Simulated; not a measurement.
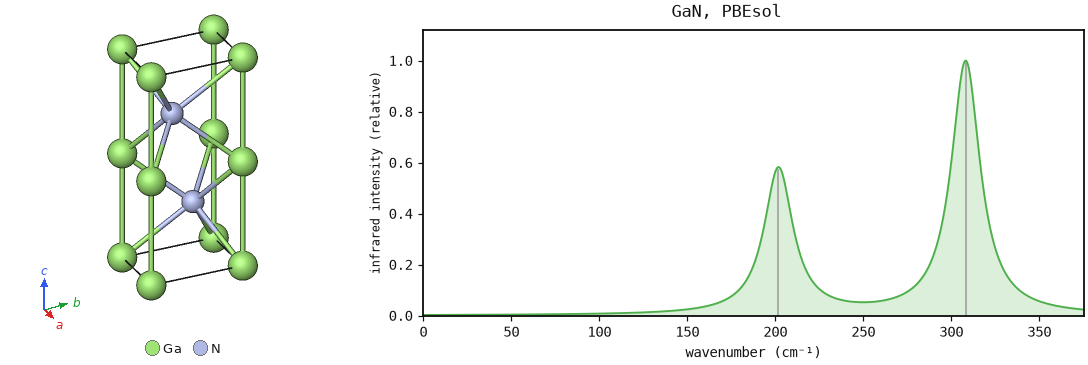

The figure shows the infrared spectrum of the zone-centre phonons for GaN, space group P6_3/mmc (No. 194) (cell built by us, not taken from a database). Lines are broadened by Lorentzians of 20 cm⁻¹ full width; the spectrum is scaled to its strongest line. These are zero-field (TO) frequencies; inactive modes don't show. Modes with imaginary frequency are left out of the spectrum. The conventional cell is drawn beside the plot.

The given structure:
```
Ga N
1.0
     2.96872    0.00000    0.00000
    -1.48436    2.57099    0.00000
     0.00000    0.00000    5.04109
Ga N
2 2
Cartesian
  0.0000 0.0000 0.0000
  0.0000 0.0000 2.5205
  0.0000 1.7140 1.2603
  1.4844 0.8570 3.7808
```

How it was computed, with an electronic-structure code: perturbation theory at the zone centre of a relaxed insulator, optical modes (intensities summed over a level), dielectric tensors and Born charges, a negative frequency is imaginary, spin-unpolarised plane waves. Level: PBEsol.

periodic directions 3; potentials PAW; wave cutoff 420 eV; k mesh 9×9×4.

> Which are the strongest infrared lines?

The strongest infrared line is at 308.1 cm⁻¹, followed by 201.8 (58 % of it).

Limits of the calculation: response not fully shown to be converged on the k mesh.

Time and hardware: the PBEsol phonon run behind this needed 42 s of wall time on 2 threads (processor not recorded). The program was a development build.
